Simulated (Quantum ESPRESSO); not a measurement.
Run report: WS$_{2}$, projected density-of-states run (part 1 of 3)

System: WS$_{2}$ (R-3m, 3 atoms in the cell).
Method: Kohn-Sham DFT of a periodic cell, PBE, DFT+U, GBRV 1.5 PBE, no spin polarisation (Quantum ESPRESSO 7.5).

The structure was built on a prototype by a generator; it need not be a known phase.

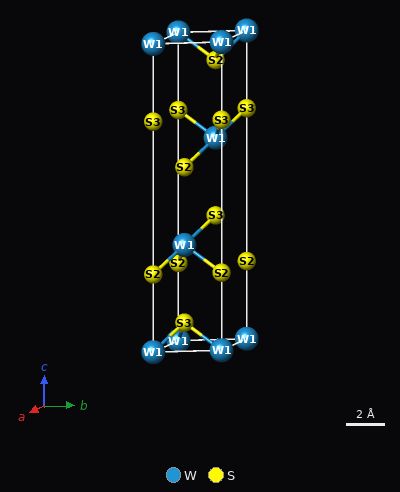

**Figure 1.** The input geometry (ball-and-stick view of the cell 3 times as large as that of the calculation, set on its symmetry axes, seen slightly off an axis; atoms are numbered from 1 in the order of the input).

The input
```
&CONTROL
  calculation = 'scf'
  prefix = 'pwscf'
  outdir = './tmp'
  pseudo_dir = './pseudo'
  tprnfor = .true.
  disk_io = 'low'
/
&SYSTEM
  ibrav = 0
  nat = 3
  ntyp = 2
  ecutwfc = 45
  ecutrho = 360
  nbnd = 23
  occupations = 'smearing'
  smearing = 'gaussian'
  degauss = 0.00367493
  nosym = .true.
/
&ELECTRONS
  conv_thr = 1.2d-07
  electron_maxstep = 120
  mixing_beta = 0.3
  mixing_ndim = 12
  startingpot = 'file'
  mixing_fixed_ns = 12
/
ATOMIC_SPECIES
W    183.8400 w_pbe_v1.2.uspp.F.UPF
S     32.0600 s_pbe_v1.4.uspp.F.UPF
CELL_PARAMETERS angstrom
   1.8439358300    1.0645968500    5.5749124800
  -1.8439358300    1.0645968500    5.5749124800
   0.0000000000   -2.1291937000    5.5749124800
ATOMIC_POSITIONS crystal
W      0.0000000000    0.0000000000    0.0000000000
S      0.2520000000    0.2520000000    0.2520000000
S      0.7480000000    0.7480000000    0.7480000000
K_POINTS automatic
5 5 5 0 0 0
HUBBARD {ortho-atomic}
U W-5d 3.0
```

File nscf.in
```
&CONTROL
  calculation = 'nscf'
  prefix = 'pwscf'
  outdir = './tmp'
  pseudo_dir = './pseudo'
  disk_io = 'low'
/
&SYSTEM
  ibrav = 0
  nat = 3
  ntyp = 2
  ecutwfc = 45
  ecutrho = 360
  nbnd = 23
  occupations = 'tetrahedra_opt'
  nosym = .true.
/
&ELECTRONS
  conv_thr = 1d-08
  electron_maxstep = 120
  mixing_beta = 0.3
  mixing_ndim = 12
  startingpot = 'file'
  mixing_fixed_ns = 12
/
ATOMIC_SPECIES
W    183.8400 w_pbe_v1.2.uspp.F.UPF
S     32.0600 s_pbe_v1.4.uspp.F.UPF
CELL_PARAMETERS angstrom
   1.8439358300    1.0645968500    5.5749124800
  -1.8439358300    1.0645968500    5.5749124800
   0.0000000000   -2.1291937000    5.5749124800
ATOMIC_POSITIONS crystal
W      0.0000000000    0.0000000000    0.0000000000
S      0.2520000000    0.2520000000    0.2520000000
S      0.7480000000    0.7480000000    0.7480000000
K_POINTS automatic
8 8 8 0 0 0
HUBBARD {ortho-atomic}
U W-5d 3.0
```

File projwfc.in
```
&PROJWFC
  prefix = 'pwscf'
  outdir = './tmp'
  filpdos = 'p'
  Emin = -6
  Emax = 19
  DeltaE = 0.05
/
```

File start.in
```
&CONTROL
  calculation = 'scf'
  prefix = 'pwscf'
  outdir = './tmp'
  pseudo_dir = './pseudo'
  disk_io = 'nowf'
/
&SYSTEM
  ibrav = 0
  nat = 3
  ntyp = 2
  ecutwfc = 45
  ecutrho = 360
  nbnd = 23
  occupations = 'smearing'
  smearing = 'gaussian'
  degauss = 0.00367493
  nosym = .true.
/
&ELECTRONS
  conv_thr = 1.2d-07
  electron_maxstep = 1
  mixing_beta = 0.3
  mixing_ndim = 12
  scf_must_converge = .false.
/
ATOMIC_SPECIES
W    183.8400 w_pbe_v1.2.uspp.F.UPF
S     32.0600 s_pbe_v1.4.uspp.F.UPF
CELL_PARAMETERS angstrom
   1.8439358300    1.0645968500    5.5749124800
  -1.8439358300    1.0645968500    5.5749124800
   0.0000000000   -2.1291937000    5.5749124800
ATOMIC_POSITIONS crystal
W      0.0000000000    0.0000000000    0.0000000000
S      0.2520000000    0.2520000000    0.2520000000
S      0.7480000000    0.7480000000    0.7480000000
K_POINTS automatic
5 5 5 0 0 0
HUBBARD {ortho-atomic}
U W-5d 3.0
```

Command:
```bash
OMP_NUM_THREADS=1 pw.x -in start.in > start.out
cp occup.txt tmp/pwscf.save/occup.txt
OMP_NUM_THREADS=1 pw.x -in pw.in > pw.out
OMP_NUM_THREADS=1 pw.x -in nscf.in > nscf.out
OMP_NUM_THREADS=1 projwfc.x -in projwfc.in > projwfc.out
```

What the program printed
```
This program is part of the open-source Quantum ESPRESSO suite
     for quantum simulation of materials; please cite
         "P. Giannozzi et al., J. Phys.:Condens. Matter 21 395502 (2009);
         "P. Giannozzi et al., J. Phys.:Condens. Matter 29 465901 (2017);
         "P. Giannozzi et al., J. Chem. Phys. 152 154105 (2020);
          URL
     in publications or presentations arising from this work. More details at

     G-vector sticks info
     --------------------
     sticks:   dense  smooth     PW     G-vecs:    dense   smooth      PW
     Sum        2141    1059    337                50991    18009    3217

     Using Slab Decomposition

     bravais-lattice index     =            0
     lattice parameter (alat)  =      11.2773  a.u.
     unit-cell volume          =     443.1154 (a.u.)^3
     number of atoms/cell      =            3
     number of atomic types    =            2
     number of electrons       =        26.00
     number of Kohn-Sham states=           23
     kinetic-energy cutoff     =      45.0000  Ry
     charge density cutoff     =     360.0000  Ry
     scf convergence threshold =      1.2E-07
     mixing beta               =       0.3000
     number of iterations used =           12  plain     mixing
     Exchange-correlation=  SLA  PW   PBX  PBC
                           (   1   4   3   4   0   0   0)
     Hubbard projectors: ortho-atomic
     Hubbard parameters of DFT+U (Dudarev formulation) in eV:
     U(W-5d) =  3.0000

     Internal variables: lda_plus_u =T, lda_plus_u_kind = 0

     Internal variables: orbital_resolved =F, hub_pot_fix =F, apply_U = F

     celldm(1)=  11.277267  celldm(2)=   0.000000  celldm(3)=   0.000000
     celldm(4)=   0.000000  celldm(5)=   0.000000  celldm(6)=   0.000000

     crystal axes: (cart. coord. in units of alat)
               a(1) = (   0.308987   0.178394   0.934185 )
               a(2) = (  -0.308987   0.178394   0.934185 )
               a(3) = (   0.000000  -0.356788   0.934185 )

     reciprocal axes: (cart. coord. in units 2 pi/alat)
               b(1) = (  1.618189  0.934262  0.356817 )
               b(2) = ( -1.618189  0.934262  0.356817 )
               b(3) = (  0.000000 -1.868523  0.356817 )

     PseudoPot. # 1 for W  read from file:
     w_pbe_v1.2.uspp.F.UPF
     Pseudo is Ultrasoft + core correction, Zval = 14.0
     Generated by new atomic code, or converted to UPF format
     Using radial grid of  923 points,  8 beta functions with:
                l(1) =   0
                l(2) =   0
                l(3) =   0
                l(4) =   1
                l(5) =   1
                l(6) =   2
                l(7) =   2
                l(8) =   3
     Q(r) pseudized with  6 coefficients,  rinner =    1.350   1.350   1.350
                                                       1.350   1.350   1.350
                                                       1.350

     PseudoPot. # 2 for S  read from file:
     s_pbe_v1.4.uspp.F.UPF
     Pseudo is Ultrasoft + core correction, Zval =  6.0
     Generated by new atomic code, or converted to UPF format
     Using radial grid of  907 points,  6 beta functions with:
                l(1) =   0
                l(2) =   0
                l(3) =   1
                l(4) =   1
                l(5) =   2
                l(6) =   2
     Q(r) pseudized with  8 coefficients,  rinner =    1.300   1.300   1.300
                                                       1.300   1.300

     atomic species   valence    mass     pseudopotential
     W                14.00   183.84000     W ( 1.00)
     S                 6.00    32.06000     S ( 1.00)

     No symmetry found

   Cartesian axes

     site n.     atom                  positions (alat units)
         1        W      tau(   1) = (   0.0000000   0.0000000   0.0000000  )
         2        S      tau(   2) = (   0.0000000   0.0000000   0.7062442  )
         3        S      tau(   3) = (  -0.0000000  -0.0000000   2.0963120  )

     number of k points=    63  Gaussian smearing, width (Ry)=  0.0037
                       cart. coord. in units 2pi/alat
        k(    1) = (   0.0000000   0.0000000   0.0000000), wk =   0.0160000
        k(    2) = (   0.0000000  -0.3737047   0.0713634), wk =   0.0320000
        k(    3) = (   0.0000000  -0.7474094   0.1427268), wk =   0.0320000
        k(    4) = (  -0.3236378   0.1868523   0.0713634), wk =   0.0320000
        k(    5) = (  -0.3236378  -0.1868523   0.1427268), wk =   0.0320000
        k(    6) = (  -0.3236378  -0.5605570   0.2140903), wk =   0.0320000
        k(    7) = (  -0.3236378   0.9342617  -0.0713634), wk =   0.0320000
        k(    8) = (  -0.3236378   0.5605570   0.0000000), wk =   0.0320000
        k(    9) = (  -0.6472755   0.3737047   0.1427268), wk =   0.0320000
        k(   10) = (  -0.6472755   0.0000000   0.2140903), wk =   0.0320000
        k(   11) = (  -0.6472755  -0.3737047   0.2854537), wk =   0.0320000
        k(   12) = (  -0.6472755   1.1211141  -0.0000000), wk =   0.0320000
        k(   13) = (  -0.6472755   0.7474094   0.0713634), wk =   0.0320000
        k(   14) = (   0.3236378   0.1868523   0.0713634), wk =   0.0320000
        k(   15) = (   0.3236378  -0.1868523   0.1427268), wk =   0.0320000
        k(   16) = (   0.3236378  -0.5605570   0.2140903), wk =   0.0320000
        k(   17) = (   0.3236378   0.9342617  -0.0713634), wk =   0.0320000
        k(   18) = (   0.3236378   0.5605570   0.0000000), wk =   0.0320000
        k(   19) = (  -0.0000000   0.3737047   0.1427268), wk =   0.0320000
        k(   20) = (  -0.0000000   0.0000000   0.2140903), wk =   0.0320000
        k(   21) = (  -0.0000000  -0.3737047   0.2854537), wk =   0.0320000
        k(   22) = (  -0.0000000   1.1211141  -0.0000000), wk =   0.0320000
        k(   23) = (  -0.0000000   0.7474094   0.0713634), wk =   0.0320000
        k(   24) = (  -0.3236378   0.5605570   0.2140903), wk =   0.0320000
        k(   25) = (  -0.3236378   0.1868523   0.2854537), wk =   0.0320000
        k(   26) = (  -0.3236378  -0.1868523   0.3568171), wk =   0.0320000
        k(   27) = (  -0.3236378   1.3079664   0.0713634), wk =   0.0320000
        k(   28) = (  -0.3236378   0.9342617   0.1427268), wk =   0.0320000
        k(   29) = (   0.9709133  -0.1868523  -0.0713634), wk =   0.0320000
        k(   30) = (   0.9709133  -0.5605570   0.0000000), wk =   0.0320000
        k(   31) = (   0.9709133  -0.9342617   0.0713634), wk =   0.0320000
        k(   32) = (   0.9709133   0.5605570  -0.2140903), wk =   0.0320000
        k(   33) = (   0.9709133   0.1868523  -0.1427268), wk =   0.0320000
        k(   34) = (   0.6472755   0.0000000   0.0000000), wk =   0.0320000
        k(   35) = (   0.6472755  -0.3737047   0.0713634), wk =   0.0320000
        k(   36) = (   0.6472755  -0.7474094   0.1427268), wk =   0.0320000
        k(   37) = (   0.6472755   0.7474094  -0.1427268), wk =   0.0320000
        k(   38) = (   0.6472755   0.3737047  -0.0713634), wk =   0.0320000
        k(   39) = (   0.6472755   0.3737047   0.1427268), wk =   0.0320000
        k(   40) = (   0.6472755   0.0000000   0.2140903), wk =   0.0320000
        k(   41) = (   0.6472755  -0.3737047   0.2854537), wk =   0.0320000
        k(   42) = (   0.6472755   1.1211141  -0.0000000), wk =   0.0320000
        k(   43) = (   0.6472755   0.7474094   0.0713634), wk =   0.0320000
        k(   44) = (   0.3236378   0.5605570   0.2140903), wk =   0.0320000
        k(   45) = (   0.3236378   0.1868523   0.2854537), wk =   0.0320000
        k(   46) = (   0.3236378  -0.1868523   0.3568171), wk =   0.0320000
        k(   47) = (   0.3236378   1.3079664   0.0713634), wk =   0.0320000
        k(   48) = (   0.3236378   0.9342617   0.1427268), wk =   0.0320000
        k(   49) = (  -0.0000000   0.7474094   0.2854537), wk =   0.0320000
        k(   50) = (  -0.0000000   0.3737047   0.3568171), wk =   0.0320000
        k(   51) = (  -0.0000000   0.0000000   0.4281805), wk =   0.0320000
        k(   52) = (  -0.0000000   1.4948187   0.1427268), wk =   0.0320000
        k(   53) = (  -0.0000000   1.1211141   0.2140903), wk =   0.0320000
        k(   54) = (   1.2945510  -0.0000000   0.0000000), wk =   0.0320000
        k(   55) = (   1.2945510  -0.3737047   0.0713634), wk =   0.0320000
        k(   56) = (   1.2945510  -0.7474094   0.1427268), wk =   0.0320000
        k(   57) = (   1.2945510   0.7474094  -0.1427268), wk =   0.0320000
        k(   58) = (   1.2945510   0.3737047  -0.0713634), wk =   0.0320000
        k(   59) = (   0.9709133   0.1868523   0.0713634), wk =   0.0320000
        k(   60) = (   0.9709133  -0.1868523   0.1427268), wk =   0.0320000
        k(   61) = (   0.9709133  -0.5605570   0.2140903), wk =   0.0320000
        k(   62) = (   0.9709133   0.9342617  -0.0713634), wk =   0.0320000
        k(   63) = (   0.9709133   0.5605570   0.0000000), wk =   0.0320000

     Dense  grid:    50991 G-vectors     FFT dimensions: (  72,  72,  72)

     Smooth grid:    18009 G-vectors     FFT dimensions: (  50,  50,  50)

     The initial density is read from file :
     ./tmp/pwscf.save/charge-density

     negative rho (up, down):  6.625E-02 0.000E+00
     Number of Hubbard iterations with fixed ns = 12

     STARTING HUBBARD OCCUPATIONS:

     =================== HUBBARD OCCUPATIONS ===================
     ------------------------ ATOM    1 ------------------------
     Tr[ns(  1)] =   1.99980
     eigenvalues:
      -0.000 -0.000  0.000  0.000  1.000
     eigenvectors (columns):
       0.247  0.147  0.205  0.622 -0.699
       0.618  0.094  0.129 -0.691 -0.339
      -0.544 -0.571  0.092 -0.284 -0.538
      -0.439  0.743 -0.353 -0.214 -0.292
      -0.262  0.303  0.899 -0.097  0.148
     occupation matrix ns (before diag.):
       0.489  0.237  0.376  0.204 -0.103
       0.237  0.115  0.182  0.099 -0.050
       0.376  0.182  0.289  0.157 -0.080
       0.204  0.099  0.157  0.085 -0.043
      -0.103 -0.050 -0.080 -0.043  0.022

     Number of occupied Hubbard levels =    1.9998

     Atomic wfc used for Hubbard projectors are orthogonalized

     Starting wfcs are   21 randomized atomic wfcs +    2 random wfcs

     Self-consistent Calculation

     iteration #  1     ecut=    45.00 Ry     beta= 0.30
     Davidson diagonalization with overlap
     c_bands:  2 eigenvalues not converged
     c_bands:  1 eigenvalues not converged
     c_bands:  1 eigenvalues not converged
     c_bands:  1 eigenvalues not converged
     c_bands:  1 eigenvalues not converged
     c_bands:  1 eigenvalues not converged
     c_bands:  1 eigenvalues not converged
     c_bands:  1 eigenvalues not converged
     c_bands:  1 eigenvalues not converged
     c_bands:  1 eigenvalues not converged
     c_bands:  1 eigenvalues not converged
     c_bands:  1 eigenvalues not converged
     c_bands:  1 eigenvalues not converged
     c_bands:  1 eigenvalues not converged
     c_bands:  1 eigenvalues not converged
     c_bands:  1 eigenvalues not converged
     c_bands:  1 eigenvalues not converged
     c_bands:  1 eigenvalues not converged
     ethr =  1.00E-05,  avg # of iterations = 17.1

     =================== HUBBARD OCCUPATIONS ===================
     ------------------------ ATOM    1 ------------------------
     Tr[ns(  1)] =   7.93799
     eigenvalues:
       0.684  0.697  0.800  0.837  0.952
     eigenvectors (columns):
       0.033  0.290 -0.663 -0.042 -0.688
       0.545 -0.650 -0.026 -0.493 -0.193
      -0.675 -0.494  0.247  0.081 -0.483
       0.376  0.343  0.686  0.124 -0.505
      -0.324  0.364  0.170 -0.856  0.026
     occupation matrix ns (before diag.):
       0.863  0.038  0.068  0.041 -0.011
       0.038  0.736  0.022  0.012  0.060
       0.068  0.022  0.757  0.084 -0.011
       0.041  0.012  0.084  0.811 -0.005
      -0.011  0.060 -0.011 -0.005  0.801

     Number of occupied Hubbard levels =    7.9380

     RESET ns to initial values (iter <= mixing_fixed_ns)

     negative rho (up, down):  6.961E-02 0.000E+00

     total energy              =    -204.45270308 Ry
     estimated scf accuracy    <       6.98867039 Ry

     iteration #  2     ecut=    45.00 Ry     beta= 0.30
     Davidson diagonalization with overlap
     ethr =  1.00E-02,  avg # of iterations =  2.0

     RESET ns to initial values (iter <= mixing_fixed_ns)

     negative rho (up, down):  6.825E-02 0.000E+00

     total energy              =    -206.85730668 Ry
     estimated scf accuracy    <       2.93905466 Ry

     iteration #  3     ecut=    45.00 Ry     beta= 0.30
     Davidson diagonalization with overlap
     ethr =  1.00E-02,  avg # of iterations =  1.0

     RESET ns to initial values (iter <= mixing_fixed_ns)

     negative rho (up, down):  6.783E-02 0.000E+00
```

Run time: the Quantum ESPRESSO run behind this (3 atoms in its input) needed 9.4 min (wall time) on one thread of Arm Neoverse V2. The host was shared with other jobs, which can slow a run.
